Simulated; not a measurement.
**Cs2TlAgBr6: a failed or faulty run and its cure**

System: Cs2TlAgBr6 (10 atoms in the cell).
Method of run 1: DFT, r2SCAN, plane waves, PAW.

The structure is a generated one, with these elements put on the sites of a known structure type; it need not be a known phase. Text and figures count atoms from 1; the logs count them from 0 in places.

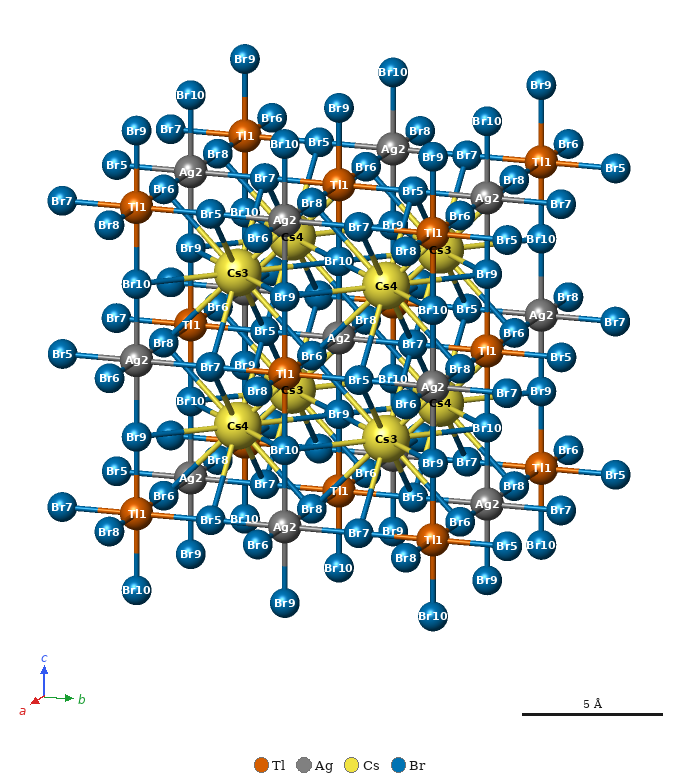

**Figure 1.** The structure as given in the input (ball-and-stick view of the cell 4 times as large as that of the calculation, set on its symmetry axes, seen slightly off an axis; bonded neighbours outside the cell are drawn too; atoms are numbered from 1 in the order of the input).

Input file, run 1:
```yaml
crystal:
  lattice:
    - [0.0, 5.641356, 5.641356]
    - [5.641356, 0.0, 5.641356]
    - [5.641356, 5.641356, 0.0]
  atoms:
    - { symbol: Tl, position: [0.0, 0.0, 0.0] }
    - { symbol: Ag, position: [0.5, 0.5, 0.5] }
    - { symbol: Cs, position: [0.25, 0.25, 0.25] }
    - { symbol: Cs, position: [0.75, 0.75, 0.75] }
    - { symbol: Br, position: [0.25055, 0.74945, 0.25055] }
    - { symbol: Br, position: [0.25055, 0.74945, 0.74945] }
    - { symbol: Br, position: [0.74945, 0.25055, 0.74945] }
    - { symbol: Br, position: [0.74945, 0.25055, 0.25055] }
    - { symbol: Br, position: [0.25055, 0.25055, 0.74945] }
    - { symbol: Br, position: [0.74945, 0.74945, 0.25055] }
  symmetry: { tolerance: 0.0003 }
kpoints:
  mp_grid: { grid: [3, 3, 3], shift: [0, 0, 0] }
magnetization:
  spin_polarized: false
scf:
  occupations: { method: fermi_dirac, width: 0.3 }
  n_extra_bands: 0
  max_iter: 60
hamiltonian:
  pseudopotentials: { kind: paw }
  xc: r2scan
basis:
  ecutwfc: 500
output:
  forces: true
  stress: true
  eigenvalues: true
```

Launched with:
```bash
dft run input.yaml --threads 1 --pin off --max-ram 2560MiB --backend cpu --events-out ev --progress --plain --runs-dir out
```

Hardware: 1 thread of Intel Xeon (Granite Rapids), 128 GiB of memory available, shared host.

Output (run 1):
```
Error: inconsistent input (scf.n_extra_bands, scf.occupations.method): n_bands = 46 leaves no empty band above the 46 bands per channel that the deck's 92 electrons occupy, and the occupations search for the Fermi level (a smearing at a finite width, or tetrahedra): a level found among occupied bands alone can fill a metal as an insulator; raise scf.n_extra_bands until at least 47 bands are solved (omitted, it auto-derives to 64) (see scf.n_extra_bands in the input reference)
```

> Diagnose this run and give a change of the input that cures it.

The input was spoiled on purpose: too few bands (`scf.n_extra_bands` and `scf.occupations`). Smearing needs empty bands above the Fermi level. The program refused the input: “inconsistent input (scf.n_extra_bands, scf.occupations.method): n_bands = 46 leaves no empty band above the 46 bands per channel that the deck's 92 electrons occupy, and the occupations search for the Fermi level (a smearing at a finite width, or tetrahedra): a level found among occupied bands alone can fill a metal as an insulator …”

A run of the same system that converges differs from this input as follows (lines with − go, lines with + come):
```diff
-  occupations: { method: fermi_dirac, width: 0.3 }
-  n_extra_bands: 0
-  max_iter: 60
+  occupations: { method: fermi_dirac }
```

Output, shortened to warnings, some set-up lines, iterations and results (run 2):
```
Basis set: ecut = 500 eV, 9185 PW (Γ), exchange–correlation on 240×240×240 points (64 copies of the dense FFT grid, shifted against one another)
Symmetry: 48 space group operations
k-points: 4 of 27
Initial density: superposition of atomic densities (neutral atoms: chi_scale 0, normalization atom), corrected by the library's trained network
[...]
SCF iter   1: F=—  HF=-47203.703473 eV  |F-HF|=—  |Δ(HF+E_count)|=         —  Δρ=6.20e-3  dr2=1.39e-1  dr2_τ=3.55e-2  ethr=1.77e-3  ⟨swp⟩=7.8  Hψ=977  notcnv=0  defer=5
SCF iter   2: F=—  HF=-47203.717160 eV  |F-HF|=—  |Δ(HF+E_count)|=   1.37e-2  Δρ=2.59e-3  dr2=1.54e-2  dr2_τ=2.55e-3  ethr=1.52e-4  ⟨swp⟩=2.2  Hψ=472  notcnv=0  defer=10
SCF iter   3: F=—  HF=-47203.715940 eV  |F-HF|=—  |Δ(HF+E_count)|=   1.22e-3  Δρ=1.12e-3  dr2=4.00e-3  dr2_τ=2.00e-4  ethr=1.68e-5  ⟨swp⟩=2.0  Hψ=395  notcnv=0  defer=2
SCF iter   4: F=—  HF=-47203.715658 eV  |F-HF|=—  |Δ(HF+E_count)|=   2.82e-4  Δρ=2.04e-4  dr2=1.55e-4  dr2_τ=1.49e-5  ethr=4.35e-6  ⟨swp⟩=2.0  Hψ=331  notcnv=0  defer=2
SCF iter   5: F=—  HF=-47203.715694 eV  |F-HF|=—  |Δ(HF+E_count)|=   3.55e-5  Δρ=4.67e-5  dr2=9.73e-6  dr2_τ=9.05e-7  ethr=1.68e-7  ⟨swp⟩=2.0  Hψ=383  notcnv=0  defer=2
SCF iter   6: F=—  HF=-47203.715964 eV  |F-HF|=—  |Δ(HF+E_count)|=   2.70e-4  Δρ=1.38e-5  dr2=6.91e-7  dr2_τ=5.23e-8  ethr=1.06e-8  ⟨swp⟩=2.0  Hψ=351  notcnv=0  defer=2
SCF iter   7: F=-47203.715965 eV  HF=-47203.715965 eV  |F-HF|=4.22e-8  |Δ(HF+E_count)|=   4.67e-7  Δρ=3.00e-6  dr2=4.21e-8  dr2_τ=3.63e-9  ethr=1.09e-10  ⟨swp⟩=11.8  Hψ=1176  …
SCF 1 converged in 7 iterations: F = -47203.715965 eV  dr2 = 4.21e-8
SCF converged after 7 iterations
Free energy (F): -47203.715965 eV
Harris-Foulkes:  -47203.715965 eV  (|F-HF|=4.22e-8)
Internal energy: -47203.682626 eV  (E = F + TS)
E sigma→0 (E₀):  -47203.699295 eV
Entropy (-TS):   -0.033339 eV (-3.334 meV/atom)
Fermi energy:    3.322739 eV
--- Per-component energies (eV) ---
  E_band       = -773.492994
  E_kinetic    = 1951.991890
  E_local      = -7688.813564  (includes V_loc(G=0)·N_el)
  E_nonlocal   = 881.318735
  E_hartree    = 3102.103270
  E_xc         = -2220.666496
  E_vxc        = -1373.908624  (∫ρ·V_xc dr)
  E_paw        = -37932.886380  (= ΣΔE_a)
  E_vpaw       = -826.711508  (= ΣTr[D̂ρ^β])
  E_aug_tail   = 0.000089  (compensation charges beyond the density's cutoff)
  E_vtau       = 78.421025  (kinetic-family band-sum trace: ∫τ·v_τ [+ j·A + Jᵃ·Aᵃ] dr)
  E_ewald      = -5296.411216
  E_core_change = -0.318954  (= ΣΔE_core)
  E_smearing   = -0.033339  (= −TS)
  E_closure    = -0.000000  (closes the sum)
  Σ components = -47203.715965   (vs F -47203.715965, Δ=0.00e0)
--- Forces (eV/Å), atoms counted from 1 ---
  atom   1  Tl    -0.00000000     0.00000000     0.00000000
  atom   2  Ag     0.00000000    -0.00000000     0.00000000
  atom   3  Cs     0.00000000     0.00000000     0.00000000
  atom   4  Cs     0.00000000     0.00000000     0.00000000
  atom   5  Br     0.00000000    -0.05546758     0.00000000
  atom   6  Br     0.05546758    -0.00000000    -0.00000000
  atom   7  Br    -0.00000000     0.05546758    -0.00000000
  atom   8  Br    -0.05546758    -0.00000000     0.00000000
  atom   9  Br     0.00000000     0.00000000    -0.05546758
  atom  10  Br     0.00000000    -0.00000000     0.05546758
  max |Σ_I F_I| component: 2.07e-17 eV/Å
--- Stress (GPa, compression-positive) ---
       -0.814197       0.000000       0.000000
       -0.000000      -0.814197      -0.000000
        0.000000      -0.000000      -0.814197
  P = ⅓ Tr σ = -0.8142 GPa (-8.142 kbar)
```

The two runs side by side:

```csv
quantity,run 1,run 2
outcome,refused,converged
free energy per atom (eV),–,−4720.3716
pressure (GPa),–,−0.81
volume per atom (Å³),–,35.91
largest force (eV/Å),–,0.055
SCF iterations,–,7
irreducible k-points,–,4
plane waves at Γ,–,9185
```

Notes on run 2: Spin–orbit coupling is left out, which matters for Tl.
